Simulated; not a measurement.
**ScAlN2: density, localisation and related maps**

Input

```
crystal:
  lattice:
    - [3.3038165594, 0.0, 0.0]
    - [-1.6519082797, 2.8611890699, 0.0]
    - [0.0, 0.0, 10.4416440093]
  atoms:
    - { symbol: Al, position: [0.3333333333, 0.6666666667, 0.0113015849] }
    - { symbol: Sc, position: [0.3333333333, 0.6666666667, 0.4832142953] }
    - { symbol: Al, position: [0.6666666667, 0.3333333333, 0.2392280915] }
    - { symbol: Sc, position: [0.6666666667, 0.3333333333, 0.7556622015] }
    - { symbol: "N", position: [0.3333333333, 0.6666666667, 0.1925396466] }
    - { symbol: "N", position: [0.3333333333, 0.6666666667, 0.6872180832] }
    - { symbol: "N", position: [0.6666666667, 0.3333333333, 0.4190571718] }
    - { symbol: "N", position: [0.6666666667, 0.3333333333, 0.9617789251] }
kpoints:
  mp_grid: { grid: [12, 12, 4] }
  band_path:
    path:
      - [0.0, 0.0, 0.0]
      - [0.5, 0.0, 0.0]
      - [0.3333333333, 0.3333333333, 0.0]
      - [0.0, 0.0, 0.5]
      - [0.5, 0.0, 0.5]
      - [0.3333333333, 0.3333333333, 0.5]
    npoints: 1
hamiltonian:
  xc: r2scan
scf:
  occupations: { method: fixed }
  n_extra_bands: 6
output:
  forces: true
  stress: true
  eigenvalues: true
  write_density: true
  write_potential: true
  elf: true
  volumetric_format: npy
```

Run with:

```sh
dft run input.yaml --threads 4 --pin off --max-ram 6451MiB --backend cpu --events-out ev --progress --plain --runs-dir out
```

Below, planes, directions and counts refer to the conventional cell (a = 3.30 Å, b = 3.30 Å, c = 10.44 Å, α = 90.00°, β = 90.00°, γ = 120.00°).

Space group P3m1; started from the ordered alloy on wurtzite lattice prototype, which need not be the ambient phase.

Computed with an electronic-structure code, DFT, r2SCAN, plane waves, PAW.

The density is the valence pseudo-density of a PAW calculation; it isn't the true density close to the nuclei.

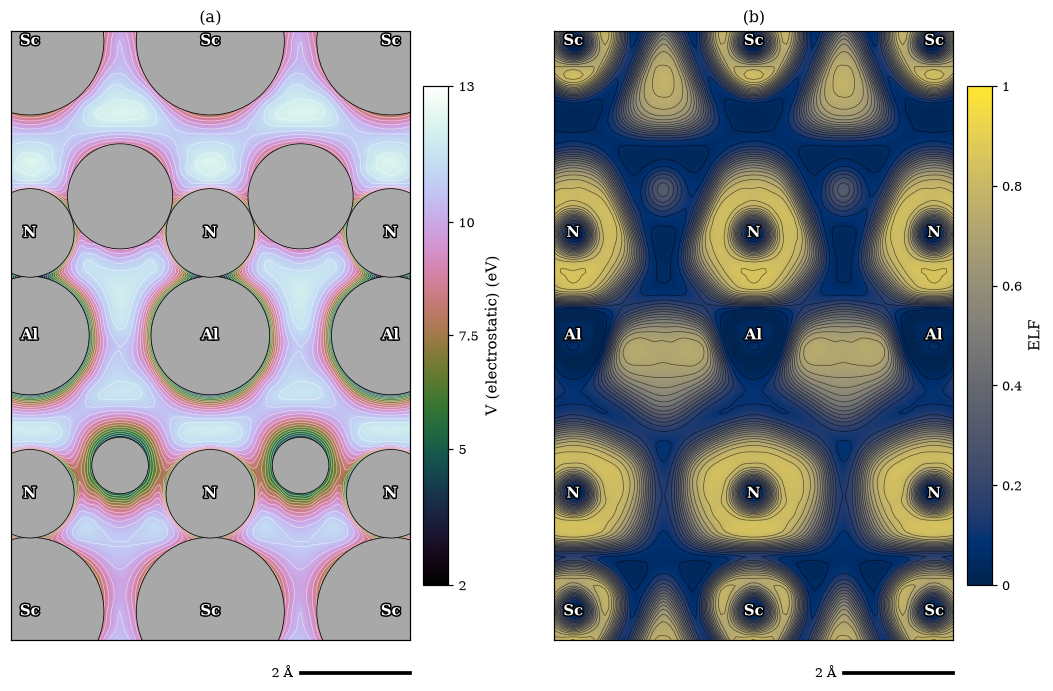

Figure 1. (a) electrostatic potential energy of an electron; (b) electron localisation function on the (100) plane of the conventional cell. Grey discs cover the atomic cores in the potential map.

**Interpret the plot.**

The plane passes through Al, Sc and N nuclei.
Al–N (1.88 Å): the ELF peaks at about 0.85 in the valence shell of N, 0.8 Å from its nucleus, and is about 0.85 at the midpoint.
Sc–N (2.15 Å): the ELF peaks at about 0.85 in the valence shell of N, 0.6 Å from its nucleus, and is about 0.20 at the midpoint: no localised pair shows between them.
The features right at Sc lie inside the PAW spheres, where the map follows smoothed inner orbitals and isn't to be read closely.
Outside the cores the potential energy rises away from the atoms and is highest about 1.3 Å from the nearest atoms; its zero is arbitrary.

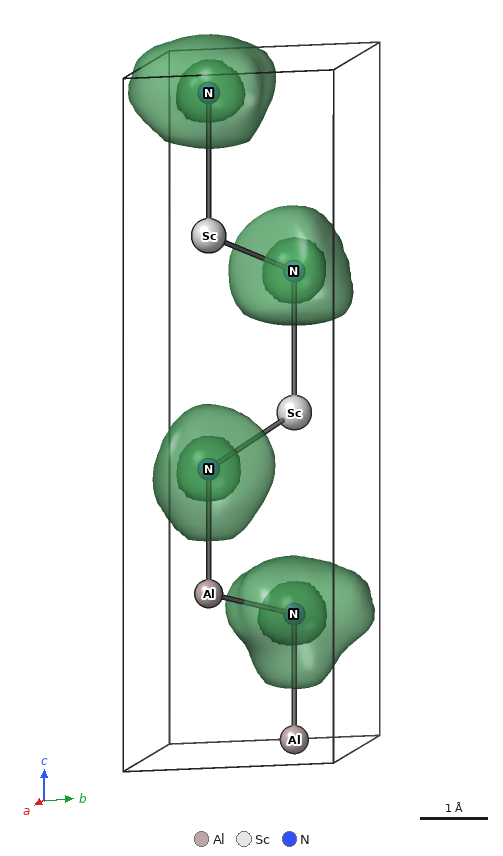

Figure 2. Isosurface of the ELF at 0.75 (green), seen slightly off an axis. Core shells and regions of very low density are left out. Sticks mark near contacts.

**Where are the electrons localised?**

The surface consists of three regions on N in which the atom's valence shell and bonds are merged and one region wrapped around N (its valence shell), counted in one cell of 8 atoms. Any copies at cell faces, edges or corners count once. Profiles from the grid: Sc–N (2.02 Å): the ELF peaks at about 0.80 in the valence shell of N, 0.6 Å from its nucleus, and is about 0.25 at the midpoint: no localised pair shows between them.

**Does the calculation make it a metal, or give it a gap?**

It is gapped, with a Kohn–Sham gap of 3.5 eV at the computed k-points (the band edges may lie off the mesh, which would make the gap smaller).

Time and hardware: the r2SCAN single point behind this (8 atoms in its input) took 14 s on 4 threads of Arm Neoverse V2, with a peak memory of 0.66 GiB. The host was shared with other jobs. The program was a development build.
